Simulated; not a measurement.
# SrTiO3: single-point calculation (part 2 of 2)

Continued. System: SrTiO3 (Pm-3m, 30 atoms in the cell). Method: DFT PBE+U, scalar-relativistic, plane waves, PAW, Ueff = 4 eV on Ti d, no spin polarisation; cutoff 420 eV, 4×4×2 k-mesh, Gaussian smearing of 0.02 eV. The structure was built on a prototype by a generator; it need not be a known phase. It belongs to a series of runs on one base structure; here: all 6 sites taken by Sr.

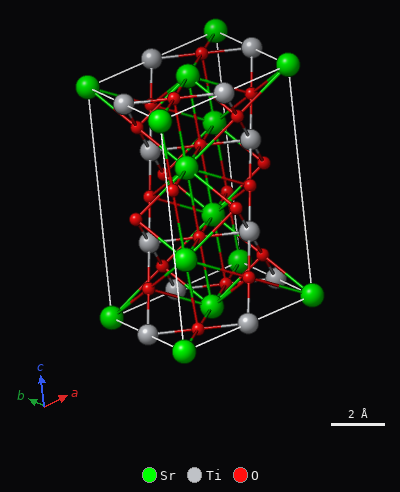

The structure as given in the input (ball-and-stick view of the cell of the calculation, seen slightly off an axis). An atom can appear more than once, as a periodic image.

## Output, continued
```
  k-point 1: bands = ["-47.9123", "-47.9123", "-47.9106", "-47.9106", "-47.9103", "-47.9103", "-24.1500", "-24.1500", "-24.1489", "-24.1489", "-24.1487", "-24.1487", "-24.1350", "-24.1350", "-24.1146", "-24.1146", "-24.1114", "-24.1114", "-24.1080", "-24.1080", "-24.0977", "-24.0977", "-24.0946", "-24.0944", "-23.1301", "-23.1301", "-23.0990", "-23.0990", "-23.0964", "-23.0964", "-7.6262", "-7.6262", "-7.1837", "-7.1837", "-6.9405", "-6.9398", "-6.8457", "-6.8456", "-6.8455", "-6.8452", "-6.7000", "-6.7000", "-6.6480", "-6.6480", "-6.5529", "-6.5529", "-6.5264", "-6.5264", "-5.1566", "-5.1566", "-5.1085", "-5.1085", "-5.0398", "-5.0398", "-5.0252", "-5.0252", "-4.9217", "-4.9217", "-4.8513", "-4.8513", "-4.8297", "-4.8297", "-4.7424", "-4.7423", "-4.7423", "-4.7422", "5.1435", "5.1438", "5.3105", "5.3105", "5.4070", "5.4075", "5.6232", "5.6234", "5.8298", "5.8298", "5.9015", "5.9015", "6.3038", "6.3038", "6.6243", "6.6243", "6.7172", "6.7172", "6.7702", "6.7702", "6.8169", "6.8169", "7.1439", "7.1441", "7.1442", "7.1444", "7.3052", "7.3052", "7.6607", "7.6607", "7.8230", "7.8236", "8.1124", "8.1124", "8.1673", "8.1673", "8.1678", "8.1680", "8.4047", "8.4047", "8.5669", "8.5669", "8.6466", "8.6466", "8.6567", "8.6567", "8.8825", "8.8825", "8.9684", "8.9684", "9.4275", "9.4275", "9.6404", "9.6408", "12.4395", "12.4395", "12.5486", "12.5486", "12.7069", "12.7069", "13.4021", "13.4021", "13.6059", "13.6059", "13.6060", "13.6064", "13.6823", "13.6823", "13.8192", "13.8192", "13.9355", "13.9355", "13.9392", "13.9396", "14.5361", "14.5361", "14.7100", "14.7100", "15.2744", "15.2744", "15.8893", "15.8893", "15.9383", "15.9383"]
  k-point 2: bands = ["-47.9126", "-47.9111", "-47.9111", "-47.9109", "-47.9106", "-47.9105", "-24.1491", "-24.1481", "-24.1454", "-24.1448", "-24.1447", "-24.1409", "-24.1404", "-24.1294", "-24.1231", "-24.1231", "-24.1141", "-24.1076", "-24.1036", "-24.1034", "-24.1029", "-24.1025", "-24.0995", "-24.0984", "-23.1374", "-23.1074", "-23.1074", "-23.1034", "-23.0991", "-23.0975", "-7.6427", "-7.4420", "-7.4417", "-7.3509", "-7.1865", "-7.0624", "-6.7809", "-6.7055", "-6.6904", "-6.6827", "-6.6823", "-6.6132", "-6.6036", "-6.5746", "-6.5155", "-6.5116", "-6.5097", "-6.5095", "-5.1795", "-5.1207", "-5.1180", "-5.1180", "-5.1157", "-5.0920", "-5.0750", "-5.0154", "-4.9458", "-4.8979", "-4.8978", "-4.8644", "-4.8487", "-4.8031", "-4.7639", "-4.7613", "-4.7488", "-4.7487", "5.2809", "5.3389", "5.4252", "5.5443", "5.5447", "5.6309", "5.7679", "5.7933", "5.8878", "5.9509", "6.1080", "6.1306", "6.1309", "6.3799", "6.3800", "6.5394", "6.5555", "6.7293", "6.7421", "6.7423", "6.7567", "6.7716", "6.7982", "6.9495", "6.9565", "7.0148", "7.0724", "7.1013", "7.1013", "7.6406", "7.7202", "7.7207", "7.7329", "8.1772", "8.2822", "8.3040", "8.3604", "8.4447", "8.4840", "8.4841", "8.5499", "8.5942", "8.5946", "8.6133", "8.7772", "8.8076", "8.8737", "9.0557", "9.1058", "9.1062", "9.1285", "9.2674", "9.4985", "9.5095", "12.1874", "12.3268", "12.3777", "13.0151", "13.0156", "13.1862", "13.4375", "13.4432", "13.4432", "13.5254", "13.5259", "13.5548", "13.5766", "13.6052", "13.6621", "13.6712", "13.7732", "13.8327", "13.8457", "14.1161", "14.7263", "14.7812", "14.7812", "14.8821", "15.4720", "15.4776", "15.6578", "16.1010", "16.3258", "16.3258"]
  k-point 13: bands = ["-47.9115", "-47.9115", "-47.9110", "-47.9109", "-47.9109", "-47.9100", "-24.1589", "-24.1541", "-24.1541", "-24.1462", "-24.1460", "-24.1459", "-24.1419", "-24.1419", "-24.1107", "-24.1107", "-24.1092", "-24.1092", "-24.1090", "-24.1090", "-24.0968", "-24.0966", "-24.0966", "-24.0966", "-23.1171", "-23.1171", "-23.1152", "-23.1068", "-23.1068", "-23.0916", "-7.8058", "-7.6333", "-7.6333", "-7.5308", "-7.5308", "-6.6323", "-6.6323", "-6.5912", "-6.5912", "-6.5405", "-6.5152", "-6.5152", "-6.4997", "-6.4997", "-6.4151", "-6.3811", "-6.3809", "-6.3804", "-5.3504", "-5.3503", "-5.3503", "-5.1522", "-5.1522", "-5.0850", "-5.0850", "-5.0841", "-5.0841", "-4.9895", "-4.9895", "-4.8898", "-4.8898", "-4.7309", "-4.7309", "-4.7122", "-4.7122", "-4.5854", "4.9571", "5.3836", "5.3836", "5.4157", "5.6388", "5.6391", "5.7310", "5.7310", "6.2539", "6.2540", "6.2543", "6.3216", "6.3216", "6.4785", "6.4785", "6.5277", "6.5277", "6.7320", "6.7320", "6.8294", "6.8294", "6.8345", "6.8345", "6.8503", "6.8503", "6.8984", "6.8984", "7.2722", "7.5998", "7.5999", "7.6955", "7.6955", "7.8179", "7.8819", "7.8819", "7.8924", "7.8924", "8.5052", "8.5052", "8.5206", "8.5206", "8.6446", "8.6446", "8.7176", "8.7176", "8.7829", "8.7829", "8.7918", "8.7918", "8.9250", "8.9250", "9.7239", "9.7242", "9.7244", "12.1572", "12.5334", "12.5334", "12.8331", "12.8331", "13.2562", "13.2562", "13.2871", "13.2871", "13.6039", "13.6043", "13.6117", "13.6308", "13.6308", "13.6408", "13.6408", "14.0544", "14.0544", "14.1227", "14.1228", "14.1232", "14.7077", "14.7077", "15.6750", "15.6750", "15.7063", "16.2774", "16.2774", "16.4781", "16.4781"]
Occupation matrices written to [file]
```

This output came from the following input.

## Input
```yaml
crystal:
  lattice:
    - [3.9471608093, -3.9471608093, -3.9471608093]
    - [3.9471608093, -3.9471608093, 3.9471608093]
    - [-3.9471608093, -7.8943216187, 0.0]
  atoms:
    - { symbol: Sr, position: [0.6666666667, 0.6666666667, 0.3333333333] }
    - { symbol: Sr, position: [0.5, 0.5, 0.0] }
    - { symbol: Sr, position: [0.3333333333, 0.3333333333, 0.6666666667] }
    - { symbol: Sr, position: [0.1666666667, 0.1666666667, 0.3333333333] }
    - { symbol: Sr, position: [0.0, 0.0, 0.0] }
    - { symbol: Sr, position: [0.8333333333, 0.8333333333, 0.6666666667] }
    - { symbol: Ti, position: [0.1666666667, 0.6666666667, 0.3333333333] }
    - { symbol: Ti, position: [0.0, 0.5, 0.0] }
    - { symbol: Ti, position: [0.8333333333, 0.3333333333, 0.6666666667] }
    - { symbol: Ti, position: [0.6666666667, 0.1666666667, 0.3333333333] }
    - { symbol: Ti, position: [0.5, 0.0, 1.0] }
    - { symbol: Ti, position: [0.3333333333, 0.8333333333, 0.6666666667] }
    - { symbol: O, position: [0.3333333333, 0.8333333333, 0.1666666667] }
    - { symbol: O, position: [0.1666666667, 0.6666666667, 0.8333333333] }
    - { symbol: O, position: [0.0, 0.5, 0.5] }
    - { symbol: O, position: [0.8333333333, 0.3333333333, 0.1666666667] }
    - { symbol: O, position: [0.6666666667, 0.1666666667, 0.8333333333] }
    - { symbol: O, position: [0.5, 0.0, 0.5] }
    - { symbol: O, position: [0.9166666667, 0.9166666667, 0.3333333333] }
    - { symbol: O, position: [0.75, 0.75, 0.0] }
    - { symbol: O, position: [0.5833333333, 0.5833333333, 0.6666666667] }
    - { symbol: O, position: [0.4166666667, 0.4166666667, 0.3333333333] }
    - { symbol: O, position: [0.25, 0.25, 1.0] }
    - { symbol: O, position: [0.0833333333, 0.0833333333, 0.6666666667] }
    - { symbol: O, position: [0.25, 0.75, 0.5] }
    - { symbol: O, position: [0.0833333333, 0.5833333333, 0.1666666667] }
    - { symbol: O, position: [0.9166666667, 0.4166666667, 0.8333333333] }
    - { symbol: O, position: [0.75, 0.25, 0.5] }
    - { symbol: O, position: [0.5833333333, 0.0833333333, 0.1666666667] }
    - { symbol: O, position: [0.4166666667, 0.9166666667, 0.8333333333] }
basis:
  ecutwfc: 420
kpoints:
  mp_grid: { grid: [4, 4, 2] }
hamiltonian:
  xc: pbe
  hubbard: { sites: [{ species: Ti, l: d, u_eff: 4.0 }] }
scf:
  occupations: { method: gaussian, width: 0.02 }
output:
  forces: true
  stress: true
  eigenvalues: true
```

Run as:
```bash
dft run input.yaml --threads 8 --pin off --max-ram 14336MiB --backend cpu --events-out ev --progress --plain --runs-dir out
```

## Results in brief

| quantity | value |
| --- | --- |
| outcome | converged |
| space group (tolerance 0.01 Å) | Pm-3m (221) |
| electrons treated | 240 |
| free energy | −46506.0826 eV |
| Fermi energy | 10.873 eV |
| gap on the k-point mesh | 2.30 eV |
| pressure | 0.01 GPa |
| largest force (length of the vector) | under 0.001 eV/Å |
| hardware | 8 threads of Arm Neoverse V1, 24 GiB of memory available, shared host |
| wall time | 12 s (CPU time 92 s) |
| peak memory | 2.8 GiB |
